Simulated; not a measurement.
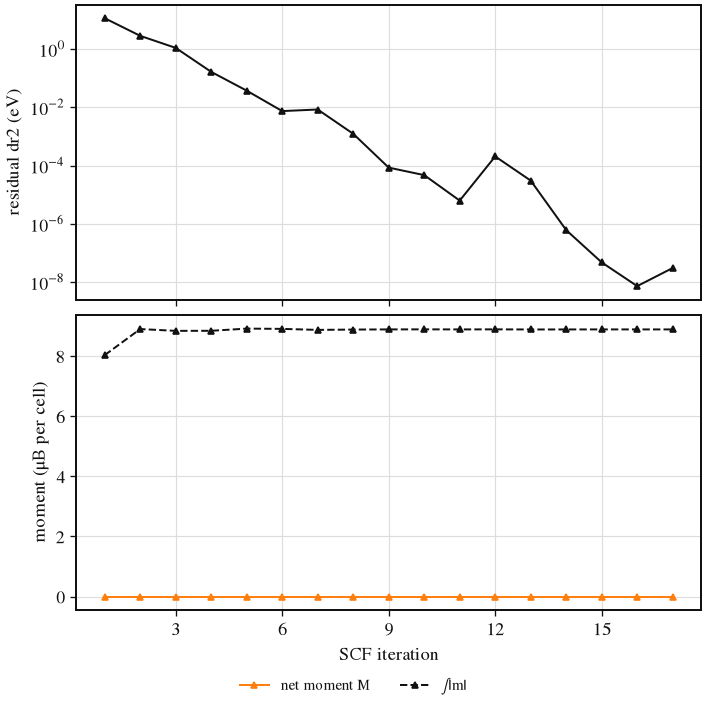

Convergence history. SCF iterations of a calculation: density residual dr2, magnetic moments. FeBO3 (R-3c, 10 atoms in the cell); the program, DFT, PBE+U, plane-wave PAW, default files, scalar-relativistic; cutoff 420 eV, 12×12×12 k-mesh, Fermi–Dirac smearing of 0.05 eV, collinear spins, U = 4 eV on Fe d. dr2 is the charge part; the magnetisation has a residual of its own.

It converged, after 17 iterations. The residual falls unevenly and jumps up by a factor of two or more twice on the way down, most sharply at step 12 (by a factor of about 30). The program keeps the magnetisation out of the quasi-Newton mixer until iteration 10 and then restarts the mixer with it. The residual starts near 10 and ends near 3 × 10⁻⁸ eV. The net moment stays at 0.00 μB per cell. ∫|m| ends at 8.9 μB, so the local moments cancel.

Run time: the run behind this (10 atoms in its input) took 2 min on 4 threads of Intel Xeon Platinum 8488C (Sapphire Rapids), with a peak memory of 2.5 GiB. The host was shared with other jobs. The program was a development build.
